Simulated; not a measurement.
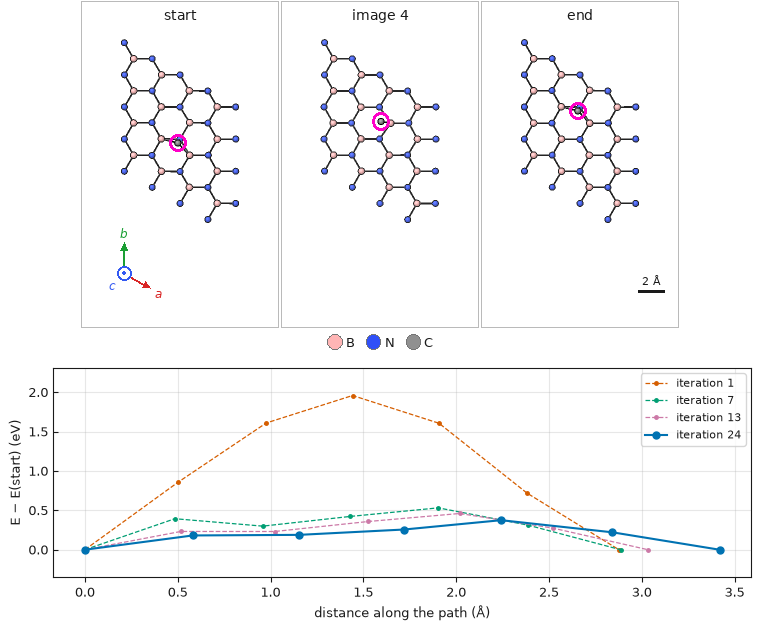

A search for the minimum-energy path of C on hBN monolayer (33 atoms in the cell) by the nudged elastic band. Images are numbered from 0 (start) to 6 (end). The plot follows the band through its iterations. Style: ball-and-stick. Shown: the simulation cell, with the vacuum cut short (origin moved), along the c axis. The moving atom is ringed, with any periodic copies. Bonds to atoms that aren't drawn are left out.

All numbers below come from DFT PBE-D3(BJ), scalar-relativistic, plane waves, PAW. Run with plane-wave cutoff 420 eV; k-point mesh 1 × 1 × 1; Gaussian smearing 0.02 eV; spin collinear; 5 movable images; climbing image; force threshold 0.05 eV/Å; iteration limit 24; optimiser FIRE; starting path by image-dependent pair potential.

Question: Judge this run.

Answer: The result isn't final. The band hadn't converged when the run stopped after 24 iterations. The barrier read from it is provisional: over the last two iterations the highest image moved from 0.40 eV to 0.37 eV. The first iteration put the highest image at 1.96 eV. The two ends have the same energy, and the highest point, image 4, lies 0.37 eV above the start.

The PBE-D3(BJ) path search behind this (33 atoms in its input) lasted 12 min of wall time on 2 threads of Arm Neoverse V1, with a peak memory of 2 GiB. Launch command: `dft run input.yaml --threads 2 --pin off --max-ram 5120MiB --backend cpu --events-out ev --progress --plain --runs-dir out`. The host was shared, so the time is rough. The program was a development build.
